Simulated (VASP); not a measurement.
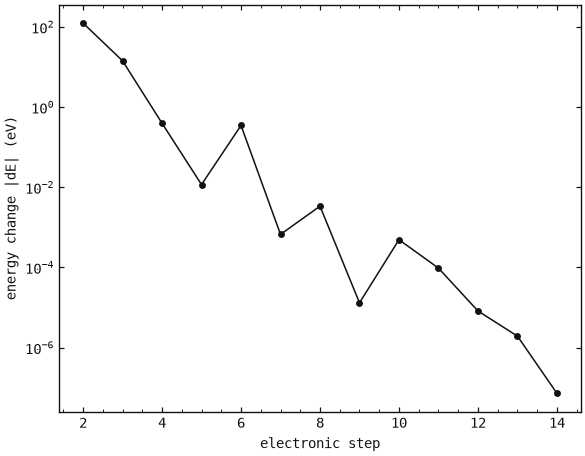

The plot shows the electronic steps of a calculation: energy change |dE|.

SnSe (2 atoms in the cell), run with VASP.

INCAR
```
ENCUT = 520.000000
SIGMA = 0.020000
EDIFF = 1.00e-07
GGA = PE
PREC = Accurate
IBRION = -1
ISIF = 2
ISMEAR = -1
NBANDS = 17
NSW = 0
LASPH = .TRUE.
LCHARG = .FALSE.
LWAVE = .FALSE.
LREAL = .FALSE.
NELM = 65
LDAU = .TRUE.
LDAUTYPE = 2
LDAUL = 2 2 2
LDAUU = 4 4 4
```

KPOINTS
```
KPOINTS created by Atomic Simulation Environment
0
Gamma
6 6 6
0 0 0
```

POSCAR
```
Sn Se
 1.0000000000000000
     0.0000000000000000    3.3639842963000000    3.4558210676000001
     3.3639842963000000    0.0000000000000000    3.4558210676000001
     3.3639842963000000    3.3639842963000000    0.0000000000000000
 Sn  Se
   1   1
Cartesian
  0.0000000000000000  0.0000000000000000  0.0000000000000000
  1.6819921481500002  1.6819921481500002  1.7279105337999998
```

Was self-consistency reached?

Answer. Converged, in 14 steps. The energy change falls unevenly and jumps up by a factor of two or more 3 times on the way down, most sharply at step 10 (by a factor of about 40). The jump at step 6 comes where the charge density, held fixed for the first 5 steps, starts to be updated.

Read the energy change at the first and at the last step drawn.

Answer. It starts near 100 and ends near 7 × 10⁻⁸ eV.

Is anything amiss with this input?

Answer. The input holds a fault (wrong count of Hubbard values). The SCF closed all the same, which doesn't make the results meaningful for the real system.

Timing: the VASP run behind this (2 atoms in its input) took 38 s of wall time on one MPI rank of Intel Xeon Platinum 8488C. Launch command: `mpirun -np 1 vasp_std`. The host was shared, so the time is rough.
